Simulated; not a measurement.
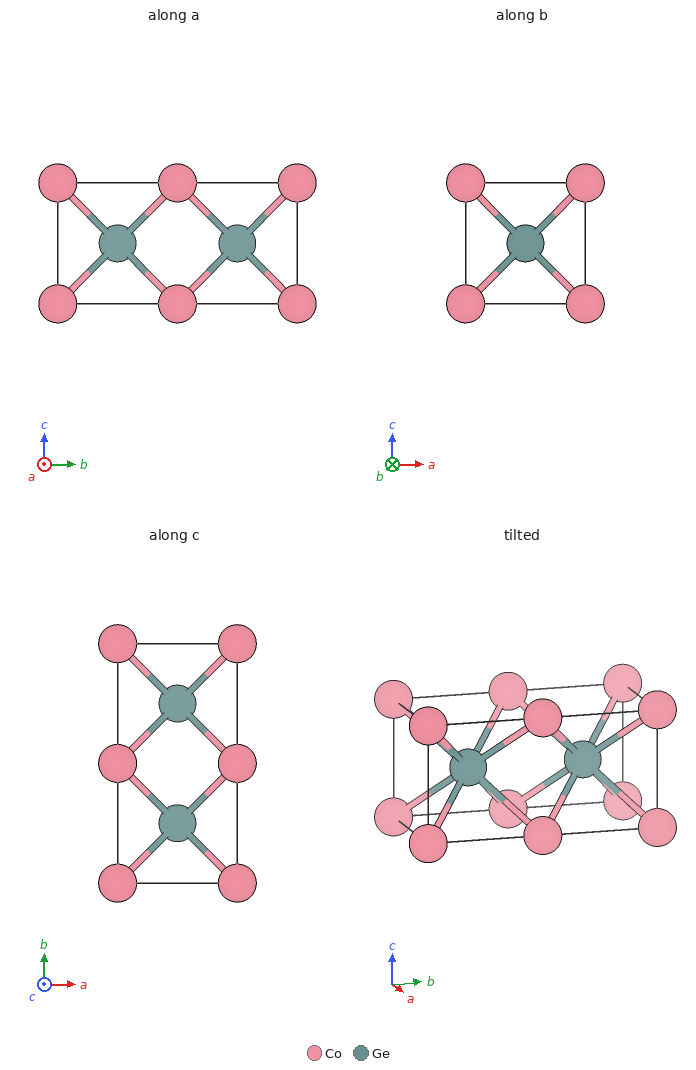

The image is a ball-and-stick drawing of a crystal, viewed along the a axis, along the b axis, along the c axis and slightly off an axis. Atoms at the boundary of the unit cell (the box) are drawn once for each face, edge or corner they touch.

Lattice parameters: a = 2.8617 Å, b = 5.7234 Å, c = 2.8919 Å, α = 90.000°, β = 90.000°, γ = 90.000°.

Q: Record the structure as a CIF in P1 with every atom of the cell.

A:
```cif
data_structure
_symmetry_space_group_name_H-M 'P 1'
_symmetry_Int_Tables_number 1
_cell_length_a 2.8617
_cell_length_b 5.7234
_cell_length_c 2.8919
_cell_angle_alpha 90.000
_cell_angle_beta 90.000
_cell_angle_gamma 90.000
_cell_volume 47.37
loop_
_atom_site_label
_atom_site_type_symbol
_atom_site_fract_x
_atom_site_fract_y
_atom_site_fract_z
_atom_site_occupancy
Co1 Co 0.0000 0.0000 0.0000 1
Ge1 Ge 0.5000 0.2500 0.5000 1
Co2 Co 0.0000 0.5000 0.0000 1
Ge2 Ge 0.5000 0.7500 0.5000 1
```

The structure was taken from a structure type filled with these elements by a generator (whether the compound takes this form wasn't checked). Earlier steps of the study may have refined or changed the cell and positions. It was the input of a calculation with the program.

A run of the PBEsol single point behind this (4 atoms in its input) took 79 s of wall time on one thread of Intel Xeon at 2.7 GHz, with a peak memory of 0.79 GiB. Command: `dft run input.yaml --threads 1 --pin off --max-ram 2560MiB --backend cpu --events-out ev --progress --plain --runs-dir out`. The host was shared with other jobs. The program was a development build.
